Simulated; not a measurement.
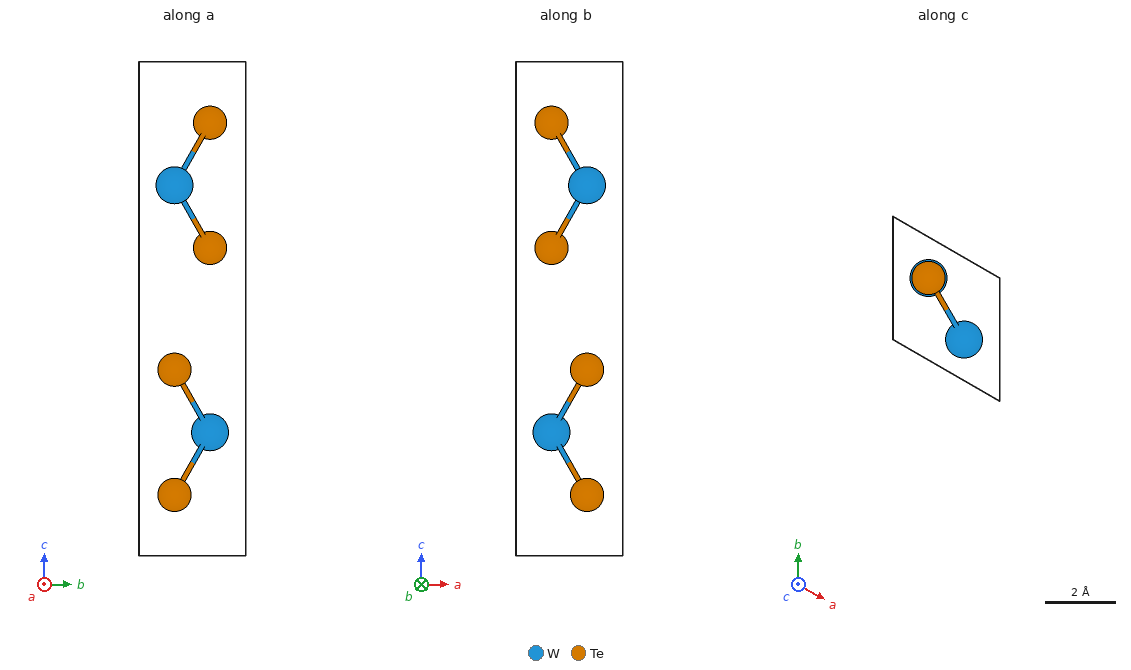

The figure gives a ball-and-stick picture of the atoms, viewed along the a axis, along the b axis and along the c axis. The outline marks the conventional unit cell.

Lattice parameters: a = 3.5393 Å, b = 3.5393 Å, c = 14.2055 Å, α = 90.000°, β = 90.000°, γ = 120.000°.

Give the structure in the form of a CIF with its space group and independent sites, with free fractional coordinates to two decimals.

```cif
data_structure
_symmetry_space_group_name_H-M 'P 63/m m c'
_symmetry_Int_Tables_number 194
_cell_length_a 3.5393
_cell_length_b 3.5393
_cell_length_c 14.2055
_cell_angle_alpha 90.000
_cell_angle_beta 90.000
_cell_angle_gamma 120.000
_cell_volume 154.11
loop_
_atom_site_label
_atom_site_type_symbol
_atom_site_symmetry_multiplicity
_atom_site_Wyckoff_symbol
_atom_site_fract_x
_atom_site_fract_y
_atom_site_fract_z
_atom_site_occupancy
W1 W 2 c 0.3333 0.6667 0.25 1
Te1 Te 4 f 0.6667 0.3333 0.38 1
```

Its origin is a structure type filled with these elements by a generator (whether the compound takes this form wasn't checked). Earlier steps of the study may have refined or changed the cell and positions. An electronic-structure calculation with the program was run on it.

The PBE single point behind this (6 atoms in its input) took 4 s (wall time) on 4 threads of Arm Neoverse N1, with a peak memory of 0.55 GiB. The command was `dft run input.yaml --threads 4 --pin off --max-ram 4608MiB --backend cpu --events-out ev --progress --plain --runs-dir out`. The host was shared with other jobs. The program was a development build.
